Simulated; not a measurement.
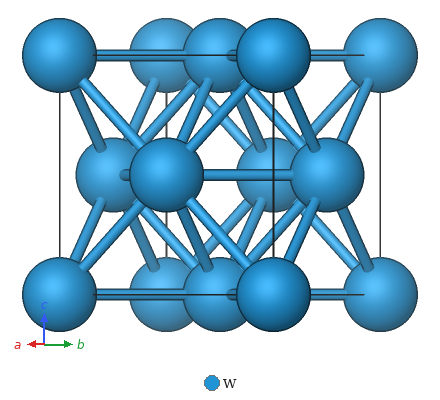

W (Fm-3m, No. 225): the geometry relaxed with DFT, BLYP, plane waves (420 eV) with PAW, scalar-relativistic; the starting structure was generated, so it need not be a known form of this composition.

```cif
data_structure
_symmetry_space_group_name_H-M 'Fm-3m'
_symmetry_Int_Tables_number 225
_cell_length_a 4.0836
_cell_length_b 4.0836
_cell_length_c 4.0836
_cell_angle_alpha 90.000
_cell_angle_beta 90.000
_cell_angle_gamma 90.000
_cell_volume 68.10
loop_
_atom_site_label
_atom_site_type_symbol
_atom_site_symmetry_multiplicity
_atom_site_Wyckoff_symbol
_atom_site_fract_x
_atom_site_fract_y
_atom_site_fract_z
_atom_site_occupancy
W1 W 4 a 0.00000 0.00000 0.00000 1
```

Q: What will a dark-field STEM-like image along [210] show? The image is simulated as a sum over atoms of Z^1.8, blurred by a 0.50 Å probe (no channelling). The display is stretched by a gamma of 0.8; percentages refer to the linear signal. The speckle of an amorphous layer was added.

A: The columns repeat on a rectangular net of 0.91 × 2.04 Å (plane group p2mm). All columns are alike (W). The shortest distance between visible columns is 0.91 Å in projection. Along the beam the structure repeats every 9.13 Å (by the cell; the image doesn't show it).

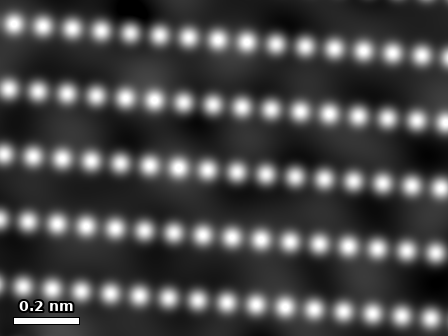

The simulated image.

Run time: the BLYP relaxation behind this took 3.3 s (wall time) on 2 threads of Arm Neoverse V1. The host was shared, so the time is rough. The program was a development build.
